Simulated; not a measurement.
**Mending a geometry relaxation on CdAu**

System: CdAu (P4₂/ncm, 8 atoms in the cell).
Method of run A: DFT, PBE, plane waves, PAW.

The structure is a generated one, with these elements put on the sites of a known structure type; it need not be a known phase. Text and figures count atoms from 1; the logs count them from 0 in places.

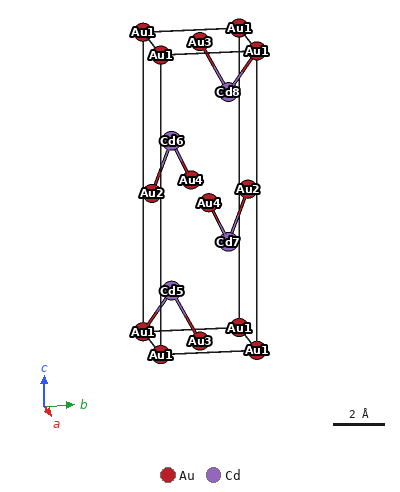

The structure as given in the input (ball-and-stick view of the cell of the calculation, seen slightly off an axis; atoms are numbered from 1 in the order of the input). Near neighbours in the crystal (not all of them lie inside the picture): Au has 2 Cd at 2.31 Å; Cd has 2 Au at 2.31 Å.

### The input, run A
```yaml
crystal:
  lattice:
    - [3.858579, 0.0, 0.0]
    - [0.0, 3.858579, 0.0]
    - [0.0, 0.0, 12.178918]
  atoms:
    - { symbol: Au, position: [0.0, 0.0, 0.0] }
    - { symbol: Au, position: [0.5, 0.0, 0.5] }
    - { symbol: Au, position: [0.5, 0.5, 0.0] }
    - { symbol: Au, position: [0.0, 0.5, 0.5] }
    - { symbol: Cd, position: [0.25, 0.25, 0.153] }
    - { symbol: Cd, position: [0.25, 0.25, 0.653] }
    - { symbol: Cd, position: [0.75, 0.75, 0.347] }
    - { symbol: Cd, position: [0.75, 0.75, 0.847] }
  symmetry: { tolerance: 0.0003 }
kpoints:
  mp_grid: { grid: [5, 5, 2], shift: [0, 0, 0] }
magnetization:
  spin_polarized: false
scf:
  occupations: { method: fermi_dirac, width: 0.3 }
  n_extra_bands: 0
  max_iter: 60
hamiltonian:
  pseudopotentials: { kind: paw }
  xc: pbe
basis:
  ecutwfc: 420
output:
  forces: true
  stress: true
  eigenvalues: true
relax:
  max_steps: 40
  cell: {}
```

Command:
```bash
dft run input.yaml --threads 1 --pin off --max-ram 2560MiB --backend cpu --events-out ev --progress --plain --runs-dir out
```

Hardware: 1 thread of Arm Neoverse V2, 24 GiB of memory available, shared host.

### Output (run A)
```
Error: inconsistent input (scf.n_extra_bands, scf.occupations.method): n_bands = 78 leaves no empty band above the 78 bands per channel that the deck's 156 electrons occupy, and the occupations search for the Fermi level (a smearing at a finite width, or tetrahedra): a level found among occupied bands alone can fill a metal as an insulator; raise scf.n_extra_bands until at least 79 bands are solved (omitted, it auto-derives to 100) (see scf.n_extra_bands in the input reference)
```

Diagnose this run and give a change of the input that cures it.

A setting was made wrong on purpose: too few bands (`scf.n_extra_bands` and `scf.occupations`). Smearing needs empty bands above the Fermi level. The program refused the input: “inconsistent input (scf.n_extra_bands, scf.occupations.method): n_bands = 78 leaves no empty band above the 78 bands per channel that the deck's 156 electrons occupy, and the occupations search for the Fermi level (a smearing at a finite width, or tetrahedra): a level found among occupied bands alone can fill a metal as an insulator …”

A run of the same system that converges differs from this input as follows (lines with − go, lines with + come):
```diff
-  occupations: { method: fermi_dirac, width: 0.3 }
-  n_extra_bands: 0
-  max_iter: 60
+  occupations: { method: fermi_dirac }
```

### Output, shortened to warnings, some set-up lines, iterations and results (run B)
```
Basis set: ecut = 420 eV, 3553 PW (Γ), exchange–correlation on 54×54×180 points (8 copies of the dense FFT grid, shifted against one another)
Symmetry: 16 space group operations
k-points: 12 of 50
Initial density: superposition of atomic densities (neutral atoms: chi_scale 0, normalization atom), corrected by the library's trained network
[...]
SCF iter   1: F=—  HF=-85606.769620 eV  |F-HF|=—  |Δ(HF+E_count)|=         —  Δρ=3.47e-3  dr2=6.44e-2  ethr=1.77e-3  ⟨swp⟩=5.7  Hψ=4016  notcnv=0  defer=24
SCF iter   2: F=—  HF=-85606.765431 eV  |F-HF|=—  |Δ(HF+E_count)|=   4.19e-3  Δρ=1.68e-3  dr2=4.72e-3  ethr=4.13e-5  ⟨swp⟩=2.0  Hψ=1696  notcnv=0  defer=33
SCF iter   3: F=—  HF=-85606.765426 eV  |F-HF|=—  |Δ(HF+E_count)|=   4.61e-6  Δρ=1.13e-3  dr2=3.46e-3  ethr=3.03e-6  ⟨swp⟩=2.0  Hψ=1913  notcnv=0  defer=33
SCF iter   4: F=—  HF=-85606.764395 eV  |F-HF|=—  |Δ(HF+E_count)|=   1.03e-3  Δρ=2.37e-4  dr2=1.29e-4  ethr=2.22e-6  ⟨swp⟩=2.0  Hψ=1620  notcnv=0  defer=33
SCF iter   5: F=—  HF=-85606.764396 eV  |F-HF|=—  |Δ(HF+E_count)|=   9.90e-7  Δρ=8.55e-5  dr2=1.12e-5  ethr=8.27e-8  ⟨swp⟩=2.0  Hψ=1760  notcnv=0  defer=33
[... 55 lines ...]
SCF iter   4: F=—  HF=-85614.839806 eV  |F-HF|=—  |Δ(HF+E_count)|=   1.21e-6  Δρ=9.76e-7  dr2=1.14e-9  ethr=8.28e-12  ⟨swp⟩=2.0  Hψ=1973  notcnv=0
SCF iter   5: F=—  HF=-85614.839806 eV  |F-HF|=—  |Δ(HF+E_count)|=   5.50e-9  Δρ=2.54e-7  dr2=1.93e-10  ethr=1.00e-12  ⟨swp⟩=1.8  Hψ=1213  notcnv=0
SCF iter   6: F=-85614.839806 eV  HF=-85614.839806 eV  |F-HF|=1.46e-11  |Δ(HF+E_count)|=  1.46e-11  Δρ=9.41e-8  dr2=3.95e-11  ethr=1.00e-12  ⟨swp⟩=4.6  Hψ=3357  notcnv=0
SCF 7 converged in 6 iterations: F = -85614.839806 eV  dr2 = 3.95e-11
relax step   7: F+E_penalty+E_count = -85614.83980579 eV  Δ(F+E_penalty+E_count) = -1.351e-3 eV  max|allowed force component| = 5.131e-3 eV/Å  Δτ_max = 0.0000 Å  P = +0.014 …
basis re-selected at this cell: Δ(F+E_penalty+E_count) = -1.351e-3 eV, ΔP = -0.018 GPa vs the last step (what re-selecting the basis moved, of the pressure what is left beyond the Pulay correction that the steps carried, after the strain that the cell walked since its last selection, with what the …
SCF converged after 6 iterations
Free energy (F): -85614.839806 eV
Harris-Foulkes:  -85614.839806 eV  (|F-HF|=1.46e-11)
Internal energy: -85614.752152 eV  (E = F + TS)
E sigma→0 (E₀):  -85614.795979 eV
Entropy (-TS):   -0.087653 eV (-10.957 meV/atom)
Fermi energy:    13.516538 eV
--- Per-component energies (eV) ---
  E_band       = -2991.760451
  E_kinetic    = 4436.717932
  E_local      = -21801.739328  (includes V_loc(G=0)·N_el)
  E_nonlocal   = 422.539735
  E_hartree    = 9769.719913
  E_xc         = -1617.923831
  E_vxc        = -1985.693089  (∫ρ·V_xc dr)
  E_paw        = -55156.116241  (= ΣΔE_a)
  E_vpaw       = -3603.030859  (= ΣTr[D̂ρ^β])
  E_aug_tail   = 0.005576  (compensation charges beyond the density's cutoff)
  E_ewald      = -21667.955910
  E_smearing   = -0.087653  (= −TS)
  E_closure    = 0.000000  (closes the sum)
  Σ components = -85614.839806   (vs F -85614.839806, Δ=0.00e0)
--- Forces (eV/Å), atoms counted from 1 ---
  atom   1  Au     0.00000000     0.00000000     0.00000000
  atom   2  Au     0.00000000     0.00000000     0.00000000
  atom   3  Au     0.00000000     0.00000000     0.00000000
  atom   4  Au     0.00000000     0.00000000     0.00000000
  atom   5  Cd     0.00000000     0.00000000    -0.00513134
  atom   6  Cd     0.00000000     0.00000000    -0.00513134
  atom   7  Cd     0.00000000     0.00000000     0.00513134
  atom   8  Cd     0.00000000     0.00000000     0.00513134
  max |Σ_I F_I| component: 4.00e-27 eV/Å
--- Stress (GPa, compression-positive) ---
        0.019588       0.000000       0.000000
        0.000000       0.019588       0.000000
        0.000000       0.000000       0.002654
  P = ⅓ Tr σ = 0.0139 GPa (0.139 kbar)
--- Relaxed structure (6 steps of the walk, 6 accepted, 1 SCFs on fresh bases) ---
  F+E_penalty+E_count = -85614.83980579 eV   max|allowed force component| = 5.131e-3 eV/Å   (the final SCF, on the basis selected at the relaxed cell)
  cell:  # Å, volume = 185.5290 Å³
    - [3.8551637691495158, -2.9048920297812104e-33, 0.0]
[...]
```

### The two runs side by side

```csv
quantity,run A,run B
outcome,refused,converged
free energy per atom (eV),–,−10701.8550
pressure (GPa),–,0.01
volume per atom (Å³),–,23.19
largest force (eV/Å),–,0.005
SCF iterations,–,51
irreducible k-points,–,12
```

Notes on run B: Spin–orbit coupling is left out, which matters for Au.
